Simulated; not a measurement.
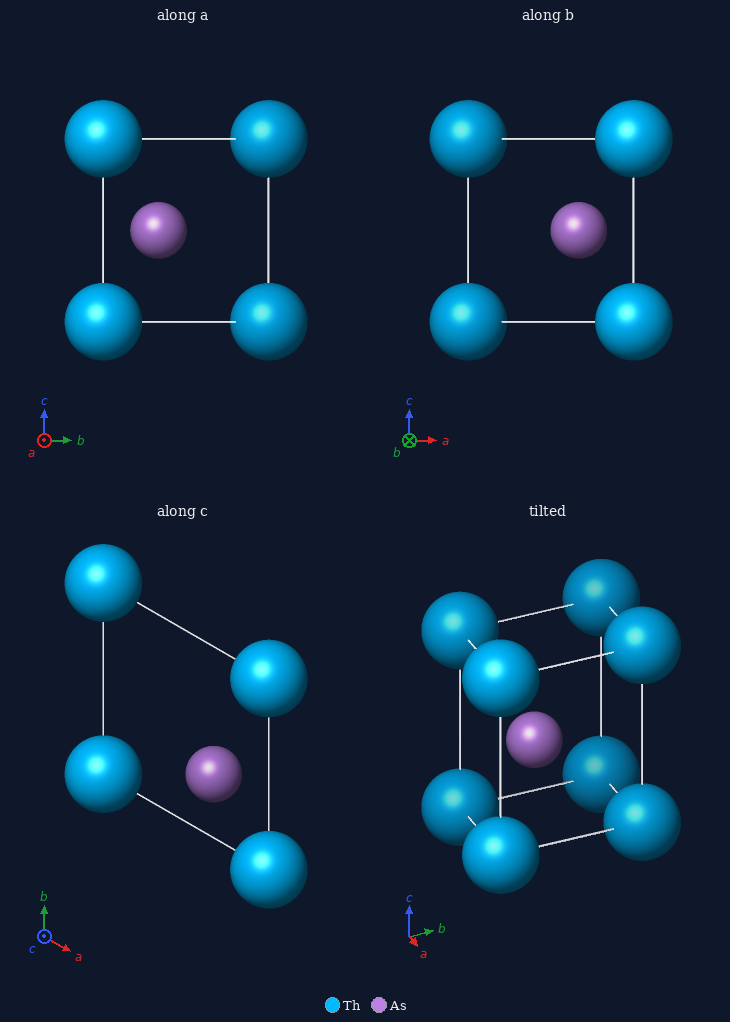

The figure gives a spheres-only picture of the atoms, viewed along the a axis, along the b axis, along the c axis and slightly off an axis. The outline marks the conventional unit cell.

Lattice parameters: a = 4.052 Å, b = 4.052 Å, c = 3.875 Å, α = 90.00°, β = 90.00°, γ = 120.00°. Put a along x and b in the xy plane.

> Set out the cell and atoms as a POSCAR file.

```
Th As
1.0
     4.052    0.000    0.000
    -2.026    3.509    0.000
     0.000    0.000    3.875
Th As
1 1
Direct
  0.0000 0.0000 0.0000
  0.6667 0.3333 0.5000
```

Provenance: a structure type filled with these elements by a generator (whether the compound takes this form wasn't checked). It was relaxed at fixed volume with the program, DFT PBEsol, scalar-relativistic, plane waves, PAW.

Time and hardware: a run of the PBEsol fixed-volume relaxation behind this (2 atoms in its input) took 9.2 s (wall time) on 4 threads of Arm Neoverse V1. The host was shared, and the program was a development build.
